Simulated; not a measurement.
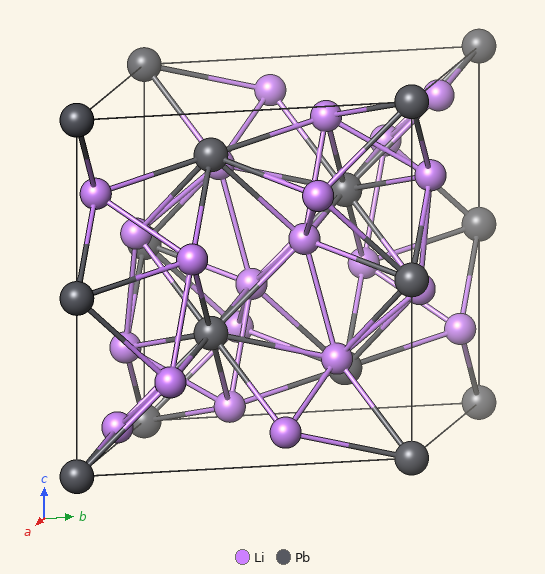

The figure gives a ball-and-stick picture of the atoms, viewed slightly off an axis. The conventional unit cell is outlined; an atom on or near a face, edge or corner is repeated at each equivalent position. Cell: a = 8.03 Å, b = 8.03 Å, c = 8.19 Å, α = 90.00°, β = 90.00°, γ = 120.00°.

The structure was taken from a random cell made by a generator, so it need not be a real form of the compound. Earlier steps of the study may have refined or changed the cell and positions. It was the input of a calculation with the program.

Q: Characterise what is shown.

A: This is Li3Pb. The lattice is rhombohedral (trigonal R) and the space group R-3c (No. 167). Cell content 18 Li, 6 Pb; Z = 6. Around each Li lie four Li and four Pb (about 2.7 to 2.8 Å to Li, 3.0 Å to Pb). Pb bonds to twelve Li at about 3.0 Å. The bonds build a three-dimensional framework.

Theory: DFT r2SCAN, scalar-relativistic, plane waves, PAW. Numerical settings: a kinetic-energy cutoff of 500 eV, k-points about 0.20 Å⁻¹ apart, Gaussian smearing of 0.1 eV, no spin polarisation.

Q: What is the electronic character?

A: A metal: bands cross the Fermi level.

Q: How are the electrons shared out in a Bader analysis?

A: Li +0.85 e; Pb -2.54 e.

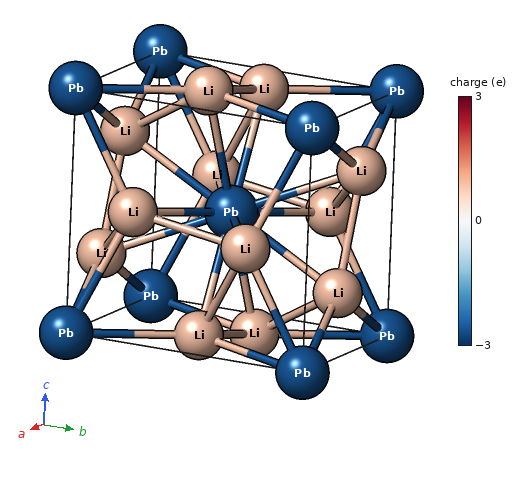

The atoms coloured by those charges. The run's cell of 8 atoms is drawn, so axes and origin can differ from the first picture.

Q: Is the structure relaxed at this level of theory?

A: Nearly. The largest force is 0.01 eV/Å. The pressure is -0.4 GPa, so the cell would contract.

Cost: the r2SCAN single point behind this (8 atoms in its input) took 2.6 min of wall time on one thread of Arm Neoverse V1, with a peak memory of 0.77 GiB. The command was `dft run input.yaml --threads 1 --pin off --max-ram 2048MiB --backend cpu --events-out ev --progress --plain --runs-dir out`. The host was shared, so the time is rough. The program was a development build.
